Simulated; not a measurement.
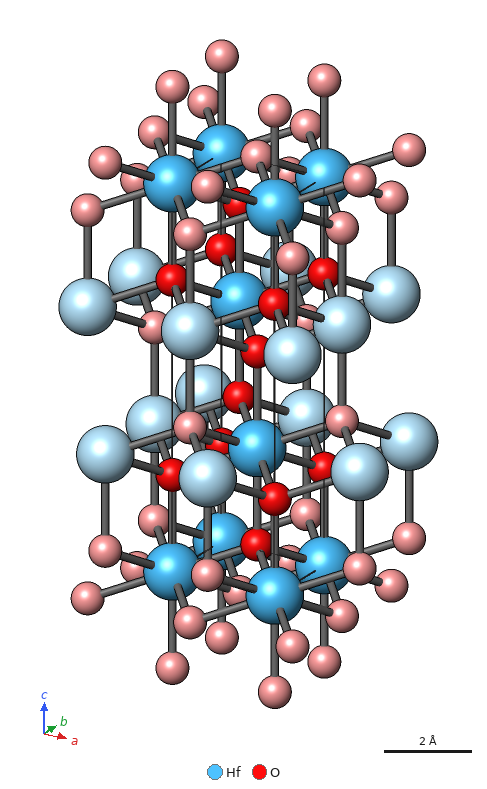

Shown here is a ball-and-stick view of the crystal, taken slightly off an axis. The frame is the conventional unit cell; atoms at its boundary are shown with their periodic copies. Atoms just outside the outline that bond to atoms inside are added, in fainter colours.

HfO₂, space group R-3m (No. 166), a = 3.577 Å, b = 3.577 Å, c = 9.157 Å, α = 90.00°, β = 90.00°, γ = 120.00°. The structure comes from a structure type filled with these elements by a generator (whether the compound takes this form wasn't checked). The cell was then strained or its atoms displaced on purpose. It was run through an electronic-structure code as a DFT input.

This one geometry was computed with an electronic-structure code (DFT, plane waves, PAW) at three levels of theory: HSE06, PBE and r2SCAN. It was relaxed with r2SCAN and then strained.

> Which level gives the highest pressure at this volume, and what does that say about its equilibrium volume?

Highest: PBE (-4.7 GPa), which points to the largest equilibrium volume. Lowest, with the smallest volume: HSE06 (-10.9 GPa) and r2SCAN (-10.6 GPa). Levels within 0.5 GPa of each other can't be told apart.

> How does the band gap change with the level of theory?

PBE: a gap of 3.71 eV, direct; r2SCAN: a gap of 4.20 eV, direct; HSE06: a gap of 5.29 eV, direct.

> Collect the results in a table.

| level | cutoff (eV) | k-mesh of the run's cell | gap (eV) | pressure (GPa) |
| --- | --- | --- | --- | --- |
| HSE06 | 420 | 6×6×6 | 5.29 | -10.9 |
| PBE | 420 | 8×8×8 | 3.71 | -4.7 |
| r2SCAN | 500 | 8×8×8 | 4.20 | -10.6 |

Gaps are taken on the k-mesh, the band path or extra points of each run.

Wall time of the runs with 3 atoms in the input: PBE single point, 1.1 s; r2SCAN single point, 2.5 s; HSE06 single point, 32 s. They ran on 4 threads (processor not recorded). Each time covers all that its run computed. The program was a development build.
